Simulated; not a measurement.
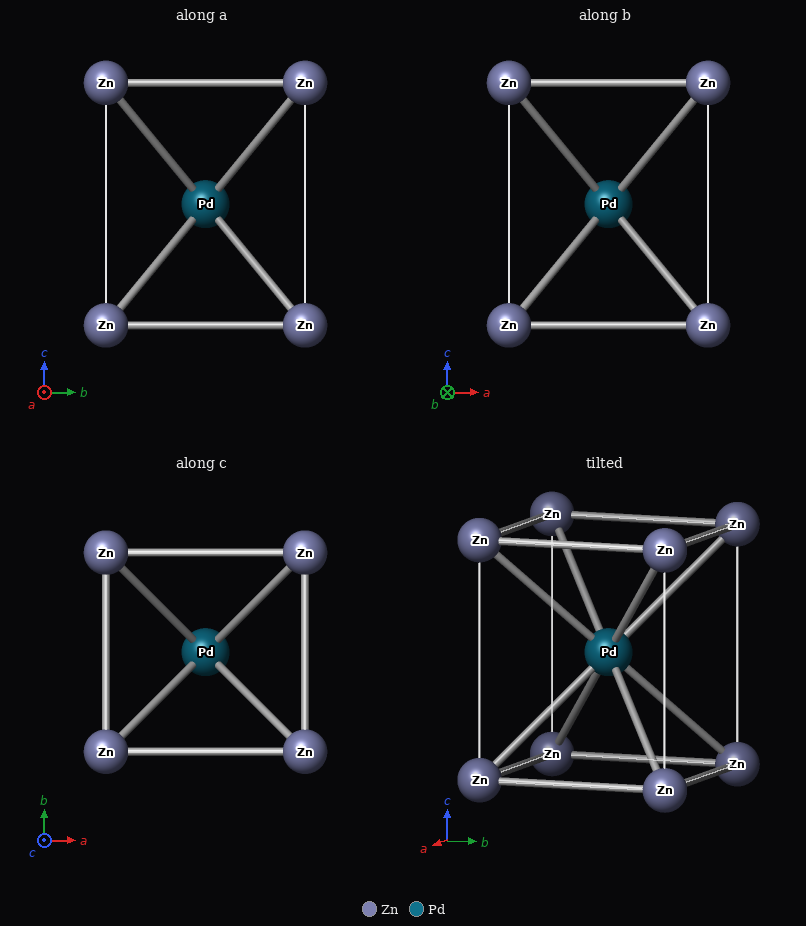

This ball-and-stick model is shown along the a axis, along the b axis, along the c axis and slightly off an axis. The edges of the conventional unit cell are marked.

Lattice parameters: a = 2.6915 Å, b = 2.6915 Å, c = 3.2796 Å, α = 90.000°, β = 90.000°, γ = 90.000°.

### From the views, write a CIF with its space group and independent sites.

```cif
data_structure
_symmetry_space_group_name_H-M 'P 4/m m m'
_symmetry_Int_Tables_number 123
_cell_length_a 2.6915
_cell_length_b 2.6915
_cell_length_c 3.2796
_cell_angle_alpha 90.000
_cell_angle_beta 90.000
_cell_angle_gamma 90.000
_cell_volume 23.76
loop_
_atom_site_label
_atom_site_type_symbol
_atom_site_symmetry_multiplicity
_atom_site_Wyckoff_symbol
_atom_site_fract_x
_atom_site_fract_y
_atom_site_fract_z
_atom_site_occupancy
Zn1 Zn 1 a 0.0000 0.0000 0.0000 1
Pd1 Pd 1 d 0.5000 0.5000 0.5000 1
```

Starting structure: a generated cell, made by putting these elements into a known structure type (the compound may or may not exist in this form). The atoms were relaxed in a fixed cell with the program, DFT, PAW plane waves, PBEsol.

At this level of theory the cell isn't at rest (compressed, at 35 GPa), so its distances can differ from those at equilibrium, the more so the softer the solid.

Time and hardware: the run behind this (4 atoms in its input) needed 14 s (wall time) on 2 threads (processor not recorded). Command: `dft run input.yaml --threads 2 --pin off --max-ram 3584MiB --backend cpu --events-out ev --progress --plain --runs-dir out`. The program was a development build.
